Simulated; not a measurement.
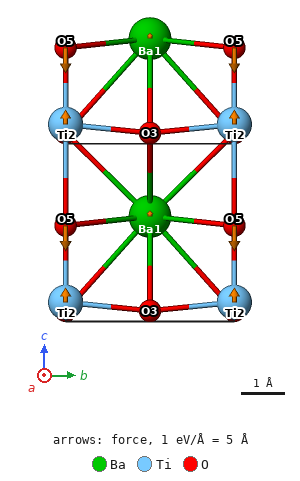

Starting geometry of a crystal of BaTiO₃ (built on the tetragonal perovskite B host type) with the computed forces as orange arrows. Style: ball-and-stick. Shown: the cell of the calculation, repeated 1 × 1 × 2 with one cell outlined, along the a axis.

All numbers below come from DFT, PBEsol, plane waves, PAW. Settings: plane-wave cutoff 420 eV; k-point mesh 6 × 6 × 6; occupations fermi dirac; smearing width 0.02 eV; no spin polarisation; cell and atoms relaxed; force threshold 0.005 eV/Å.

### What follows when this structure is relaxed?

It isn't relaxed: the largest force vector, on an O atom, is 0.12 eV/Å. Measured relative to the changing cell, the final displacements run against the starting forces (cosine between the two patterns −0.89). The largest move relative to the cell is that of an O atom, 0.052 Å along +c. Largest moves by element: O 0.052 Å, Ti 0.043 Å, Ba 0.035 Å. The volume changes by −5.2 %, with a = b 3.985 → 3.955 Å (−0.8 %), c 4.200 → 4.045 Å (−3.7 %). Some distances before and after: O–Ti 2.388 → 2.205 Å, Ba–O 2.991 → 2.885 Å, Ba–Ti 3.558 → 3.488 Å, Ba–Ti 3.472 → 3.416 Å. Bond angles that change, for instance: Ba–O–Ba 171.2° → 175.0°, O–Ti–O 168.4° → 172.0°, Ti–O–Ti 168.4° → 172.0°. The space group stays P4mm (No. 99). The energy falls by 62.5 meV per cell of the calculation in 9 accepted moves (13 points after the start). Largest force component: 0.12 eV/Å at the start, 0.0026 eV/Å at the end. Pressure: −5.84 GPa at the start and −0.01 GPa at the end. The line search rejected the trial steps at points 4, 5 of the run, counted from 0. At 2 points the geometry stayed and the basis and grid were re-selected for the new cell (energy shift of 8.5 meV per cell of the calculation at most each time).

The PBEsol relaxation behind this (5 atoms in its input) needed 34 s of wall time on 2 threads of AMD EPYC 7R13 (Zen 3), with a peak memory of 0.65 GiB. Command: `dft run input.yaml --threads 2 --pin off --max-ram 20275MiB --backend cpu --events-out ev --progress --plain --runs-dir out`. The machine was shared with other jobs. The program was a development build.
